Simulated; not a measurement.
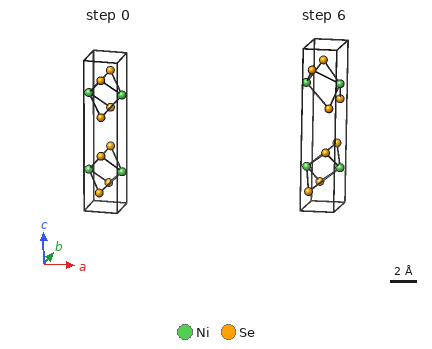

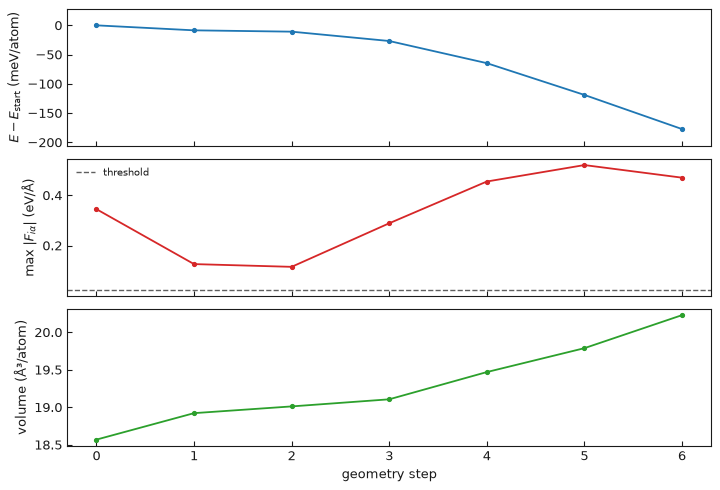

First and last geometry of a relaxation of crystalline NiSe$_{2}$ (a generated structure, set up in P1) (coarse preliminary run), with the history of the run. Style: ball-and-stick. Shown: the cell of the calculation, slightly off an axis.

These are results of DFT PBE, scalar-relativistic, plane waves, PAW, not measurements.

Input file:
```yaml
crystal:
  lattice:
    - [2.7114369965, 0.0029563221, -0.0228509303]
    - [0.0034600631, 3.3219706242, -0.0075669739]
    - [-0.1051571887, -0.0297526088, 12.3701868001]
  atoms:
    - { symbol: Ni, position: [0.0042743239, 0.5048200925, 0.2425929169] }
    - { symbol: Ni, position: [1.0008957131, 0.5081238499, 0.7529374191] }
    - { symbol: Se, position: [0.5152330523, -0.0094702338, 0.3729331398] }
    - { symbol: Se, position: [0.5096715689, 0.9960160562, 0.8753940479] }
    - { symbol: Se, position: [0.4601828291, -0.0091860017, 0.1277499076] }
    - { symbol: Se, position: [0.5097425126, 0.0096962369, 0.6283925687] }
basis:
  ecutwfc: 420
kpoints:
  mp_grid: { grid: [8, 6, 2] }
hamiltonian:
  xc: pbe
scf:
  occupations: { method: gaussian, width: 0.2 }
  lower_state_search: "off"
output:
  forces: true
  stress: true
  eigenvalues: true
relax:
  adjacent_minimum: "off"
  f_tol: 0.025
  max_steps: 60
  cell: { stress_tol: 0.25 }
```

Launched with:
```bash
dft run input.yaml --threads 1 --pin off --max-ram 2560MiB --backend cpu --events-out ev --progress --plain --runs-dir out
```

Question: Did the run converge, and what did it change?

Answer: The run was cut off at its time limit before the relaxation converged, so the last structure is only a point on the way. The atom that moves furthest relative to the cell is Se6 (0.80 Å roughly along +a). By element the largest moves are Se 0.80 Å, Ni 0.19 Å. The drawn cell changes as follows: a 2.712 → 2.715 Å (+0.1 %), b 3.322 → 3.352 Å (+0.9 %), c 12.371 → 13.393 Å (+8.3 %), α 90.3° → 91.1°, β 91.0° → 88.4°, γ 89.9° → 85.2°; the volume changes by +8.9 %. Some distances before and after: Ni2–Se6 2.676 → 3.395 Å, Ni1–Se5 2.651 → 3.259 Å, Se3–Se6 3.161 → 3.712 Å, Ni1–Se3 2.652 → 3.167 Å. Bond angles that change, for instance: Ni2–Se6–Se6 60.2° → 82.4°, Ni2–Se6–Se6 119.8° → 97.6°, Ni1–Se5–Se5 119.6° → 101.3°. The space group stays P1 (No. 1). The energy falls by 177 meV per atom in 6 geometry steps. The largest force component goes from 0.34 to 0.47 eV/Å. The pressure goes from 1.85 to 0.01 GPa.

Limits of the set-up: without a dispersion correction the spacing of layers or molecules that only dispersion holds together is unreliable; an element that often carries a moment was run without spin polarisation.

Cost: the PBE cell relaxation behind this (6 atoms in its input) was stopped at its time limit after 9.6 min of wall time on one thread of AMD EPYC (Zen 3), with a peak memory of 0.55 GiB. The host was shared with other jobs. The program was a development build.
